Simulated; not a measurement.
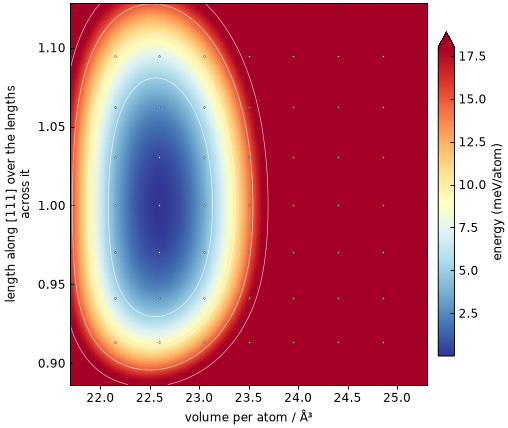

ThS (Fm-3m, No. 225; 2 atoms in the cell). The energy is mapped over volume and the cell's shape. First axis: volume per atom. Second axis: length along [111] over the lengths across it, relative to the cubic cell. Nothing is relaxed (symmetry fixes all fractional coordinates). The scan uses a 9 × 9 grid. Points are written as (first, second). Energies are in meV/atom, from the lowest grid point. These are results of DFT PBEsol, scalar-relativistic, plane waves, PAW, not measurements. Settings: cutoff 420 eV, k-mesh 16×16×16, gaussian smearing 0.15 eV, no spin polarisation.

Drawn: a smooth colour map with a few white contour lines, dots at the grid points, one colour for all values above the top of the scale. Between grid points the surface is interpolated.

> Estimate the position of the minimum and the force constants in these coordinates.

The interpolated minimum is at volume per atom ≈ 22.60 Å³, the second coordinate ≈ 1.000. The curvatures there are about 0.072 eV/(Å³)² and 2.3 eV, with a cross term of about 0 eV/Å³ (per cell of 2 atoms). Round the minimum the two coordinates are nearly uncoupled.

Timing: a run of the calculation behind this (2 atoms in its input) needed 8.4 min of wall time on 2 threads of Arm Neoverse V2. The command was `dft run input.yaml --threads 2 --pin off --max-ram 5120MiB --backend cpu --events-out ev --progress --plain --runs-dir out`. The host was shared with other jobs. The program was a development build.
